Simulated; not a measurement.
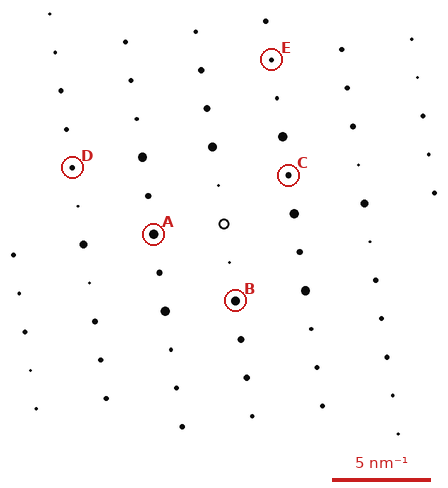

Simulated selected-area electron diffraction pattern (200 kV, kinematic approximation, thin crystal, B = 1 Å² for all atoms). The zone axis points towards the electron source and the pattern is seen from the source side.

Crystal: Ti2O, space group Ibam (No. 72), a = 3.02 Å, b = 10.05 Å, c = 5.51 Å. Structure: the geometry relaxed with DFT PBE, scalar-relativistic, plane waves, PAW; the starting structure was generated, so it need not be a known form of this composition.

Spot A is indexed 0 0 -2 and spot B 0 4 0.

Index the other marked spots.

Answer. C = −A − (1/2)B = 0 -2 2 (d = 2.416 Å). D = 2A − B = 0 -4 -4 (d = 1.208 Å). E = −A − 2B = 0 -8 2 (d = 1.143 Å).

Find the zone axis.

Answer. The cross product of A and B is parallel to [100]; every spot obeys hu + kv + lw = 0.

What are the spacings of A and B and the angle between them?

Answer. d(A) = 2.755 Å, d(B) = 2.513 Å, and the angle is 90.0°.

Time and hardware: the PBE cell relaxation behind this (6 atoms in its input) took 5 min on one thread (processor not recorded). The program was a development build.
